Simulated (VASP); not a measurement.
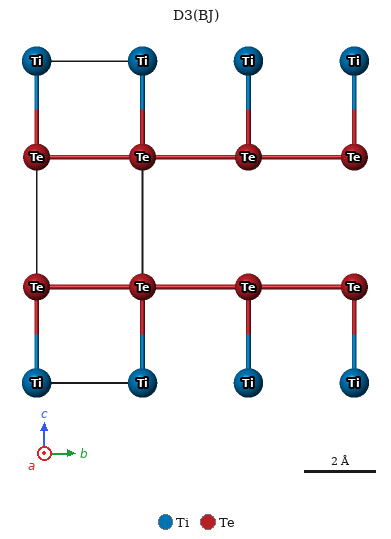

A crystal of TiTe₂ (a generated structure, set up in P4/mmm), relaxed (cell and atoms) with several dispersion corrections. The picture shows the result with D3(BJ). Style: ball-and-stick. Shown: the cell of the calculation, repeated 1 × 3 × 1 with one cell outlined, along the a axis.

Computed with VASP 6.6.1: PBEsol, VASP PAW PBE potentials, recommended. (plane-wave cutoff 600 eV; k-point mesh 9 × 9 × 3; occupations fermi-dirac; smearing width 0.05 eV; no spin polarisation)

```json
{"dispersion correction": "D3(BJ)", "volume (Å³/atom)": "26.994", "a (Å)": "2.987", "c (Å)": "9.077"}
{"dispersion correction": "rVV10", "volume (Å³/atom)": "28.542", "a (Å)": "3.028", "c (Å)": "9.340"}
{"dispersion correction": "D3", "volume (Å³/atom)": "?", "a (Å)": "?", "c (Å)": "?"}
{"dispersion correction": "D4", "volume (Å³/atom)": "27.892", "a (Å)": "3.011", "c (Å)": "9.227"}
{"dispersion correction": "none", "volume (Å³/atom)": "29.093", "a (Å)": "3.035", "c (Å)": "9.477"}
```

> One row is withheld. What does the calculation give there?

With D3 the volume falls between D4 (27.892) and rVV10 (28.542). The calculation gives 27.893 Å³/atom (a = 3.014 Å, c = 9.212 Å). In order of volume: D3(BJ) < D4 ≈ D3 < rVV10 < none; the spread is 7.8 %.

Timing: 5 timed runs behind this (inputs of 3 atoms) took 2.1 to 8.7 min of wall time each (median 2.6 min), on one MPI rank of Intel Xeon 6975P-C (Granite Rapids). Of these: PBEsol+D3 cell relaxation, 2.1 min; PBEsol+D3(BJ) cell relaxation, 2.8 min. Launch command: `mpirun -np 1 vasp_std > vasp.out`. The times give a sense of scale, and aren't a controlled comparison. The hosts were shared with other jobs, which can slow a run.
